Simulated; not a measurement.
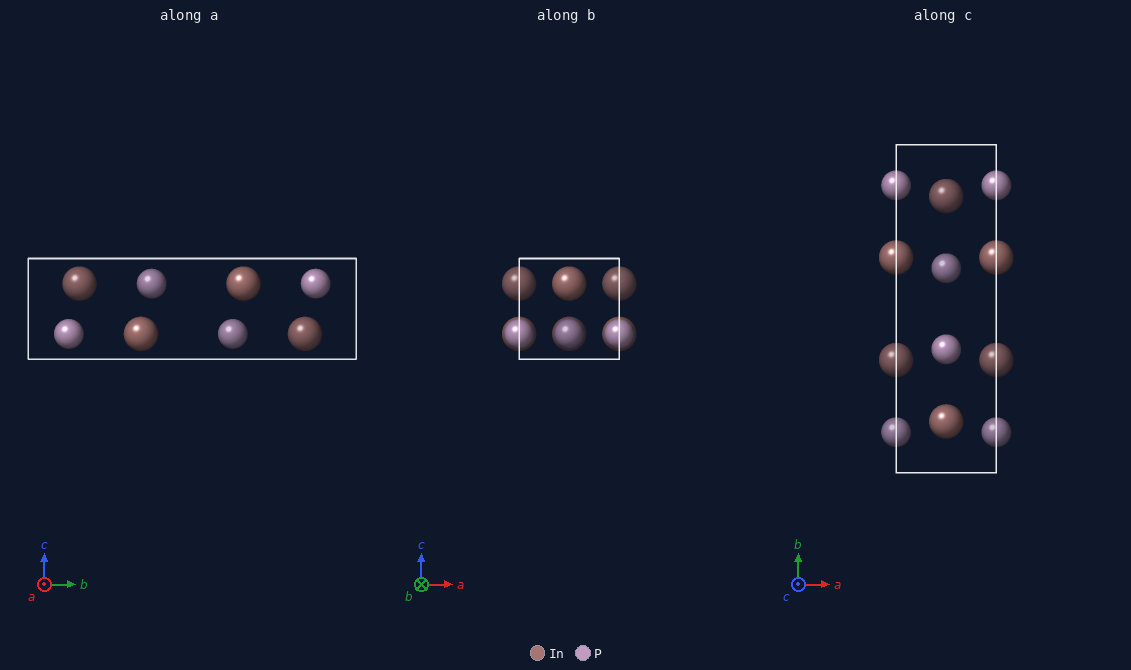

Shown here is a spheres-only view of the crystal, taken along the a axis, along the b axis and along the c axis. Atoms at the boundary of the conventional unit cell (the box) are drawn once for each face, edge or corner they touch.

Lattice parameters: a = 3.8173 Å, b = 12.4893 Å, c = 3.8279 Å, α = 90.000°, β = 90.000°, γ = 90.000°.

Question: Convert the drawing into a CIF with its space group and independent sites, with free fractional coordinates to two decimals.

Answer:
```cif
data_structure
_symmetry_space_group_name_H-M 'C m c m'
_symmetry_Int_Tables_number 63
_cell_length_a 3.8173
_cell_length_b 12.4893
_cell_length_c 3.8279
_cell_angle_alpha 90.000
_cell_angle_beta 90.000
_cell_angle_gamma 90.000
_cell_volume 182.50
loop_
_atom_site_label
_atom_site_type_symbol
_atom_site_symmetry_multiplicity
_atom_site_Wyckoff_symbol
_atom_site_fract_x
_atom_site_fract_y
_atom_site_fract_z
_atom_site_occupancy
In1 In 4 c 0.50 0.84 0.25 1
P1 P 4 c 0.50 0.62 0.25 1
```

The cell started as a structure type filled with these elements by a generator (whether the compound takes this form wasn't checked). It is drawn as it came out of a relaxation with DFT PBE, scalar-relativistic, plane waves, PAW.

Timing: the PBE cell relaxation behind this (4 atoms in its input) needed 4.5 min of wall time on one thread of Arm Neoverse V1, with a peak memory of 0.75 GiB. The command was `dft run input.yaml --threads 1 --pin off --max-ram 2560MiB --backend cpu --events-out ev --progress --plain --runs-dir out`. The host was shared, and the program was a development build.
